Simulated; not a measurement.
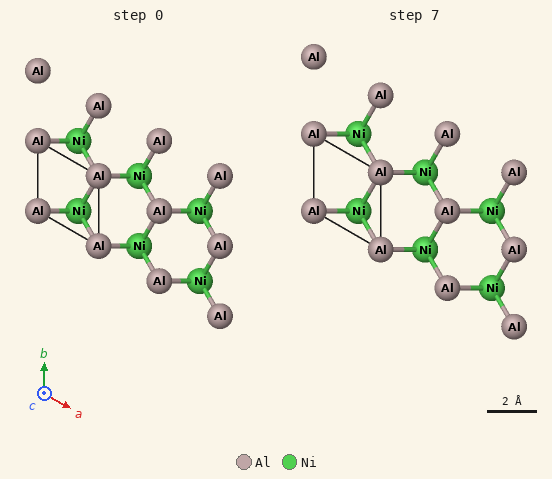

The structure of a crystal of AlNi (a generated structure, set up in P-6m2) (coarse preliminary run) before (left) and after (right) a relaxation, at one scale.

A ball-and-stick model of the cell of the calculation, repeated 3 × 2 × 1 with one cell outlined, seen along the c axis.

These are results of DFT PBE, scalar-relativistic, plane waves, PAW, not measurements. Settings: plane-wave cutoff 420 eV; k-point mesh 6 × 6 × 6; occupations gaussian; smearing width 0.1 eV; collinear spin; cell and atoms relaxed; force threshold 0.04 eV/Å; at most 70 steps.

**What changed between the two?**

Over 5 accepted moves (7 points after the start) the energy falls by 524 meV per atom. All forces vanish by symmetry, so only the cell relaxes. The pressure goes from 63.63 to 0.17 GPa. At 2 points the geometry stayed and the basis and grid were re-selected for the new cell (energy shift of 11.6 meV per atom at most each time). No atom moves by more than 0.005 Å relative to the cell. Cell: a = b 2.908 → 3.197 Å (+9.9 %), c 2.838 → 3.109 Å (+9.5 %). Volume +32.4 %. Near-neighbour distances that change, for instance: Al–Ni 2.198 → 2.413 Å. The space group stays P-6m2 (No. 187). The program noted that the starting moments weren't kept.

The PBE cell relaxation behind this (2 atoms in its input) took 23 s of wall time on one thread of Intel Xeon at 2.7 GHz, with a peak memory of 0.34 GiB. Command: `dft run input.yaml --threads 1 --pin off --max-ram 2560MiB --backend cpu --events-out ev --progress --plain --runs-dir out`. The host was shared, and the program was a development build.
